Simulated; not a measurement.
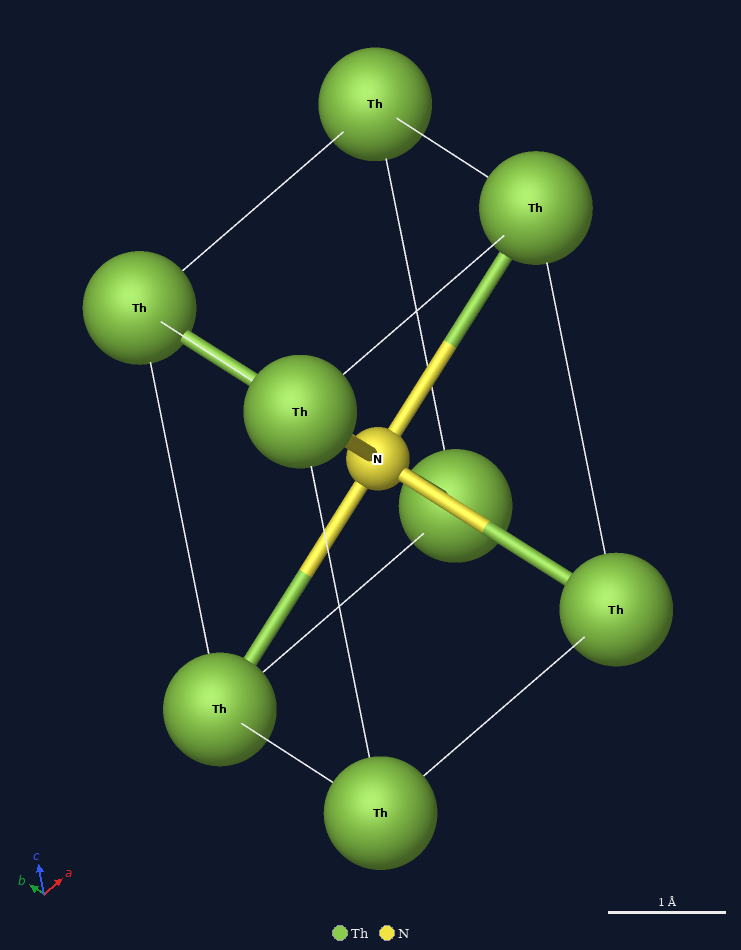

Ball-and-stick representation of a periodic structure, projected slightly off an axis. One simulation cell is outlined, and atoms on its boundary appear in each equivalent place.

```
CELL_PARAMETERS angstrom
0.00000 2.55219 2.55219
2.55219 0.00000 2.55219
2.55219 2.55219 0.00000
ATOMIC_POSITIONS crystal
Th 0.00000 0.00000 0.00000
N 0.50000 0.50000 0.50000
```

Computational set-up: DFT, PAW plane waves, r2SCAN, a kinetic-energy cutoff of 500 eV, k-points on an 11×11×11 grid, Fermi-Dirac smearing of 0.022 eV, no spin polarisation.

How charged are the atoms, by the Bader scheme?

Th +1.94 e; N -1.94 e.

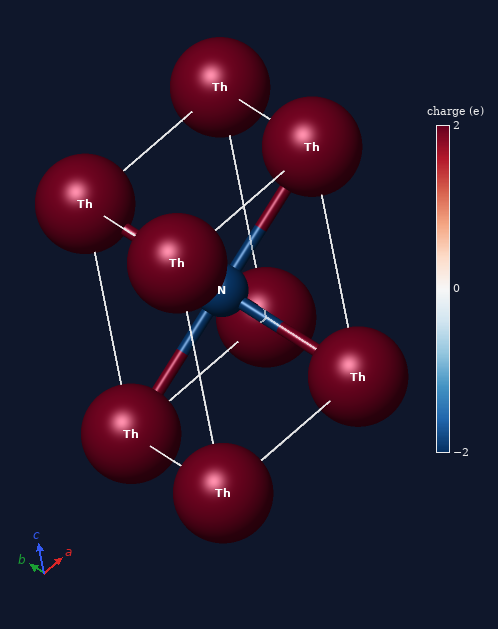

The atoms coloured by those charges.

About the cell: it is a generated cell, made by putting these elements into a known structure type (the compound may or may not exist in this form), and it is unrelaxed. A calculation with the program used it as input.

At this level of theory the cell isn't at rest (compressed, at 8 GPa), so its distances can differ from those at equilibrium, the more so the softer the solid.

The run behind this (2 atoms in its input) took 12 s of wall time on one thread (processor not recorded). The program was a development build.
